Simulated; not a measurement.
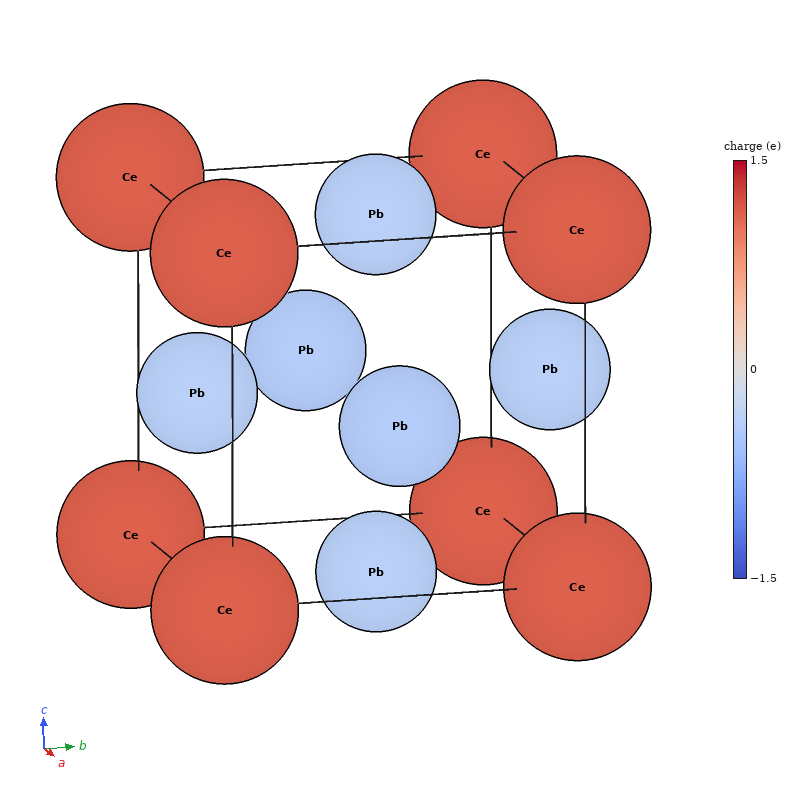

Drawn in the spheres-only manner and seen slightly off an axis. The lines enclose the simulation cell; boundary atoms appear with their images. The atoms of this CePb$_{3}$ cell are coloured by their Bader charge.

The calculation used DFT, PAW plane waves, PBE+U, with plane-wave cutoff 420 eV, a 4×4×4 grid in reciprocal space, Fermi-Dirac smearing of 0.082 eV, U_eff = 3.55 eV on Ce f, no spin polarisation (a spin-restricted run, not always the ground state). The pressure of the cell is 13 GPa.

### Describe the charge distribution among the elements.

Most positive: Ce; most negative: Pb. Charges: about Ce +1.1 e; Pb -0.4 e.

Note that this is a known structure type with the cell strained and the atoms shaken on purpose, and that it hasn't been relaxed. A calculation with the program used it as input.

At this level of theory the cell isn't at rest (compressed, at 13 GPa and force components up to 3.4 eV/Å), so its distances can differ from those at equilibrium, the more so the softer the solid.

Time and hardware: the run behind this (4 atoms in its input) needed 71 s of wall time on one thread (processor not recorded). The program was a development build.
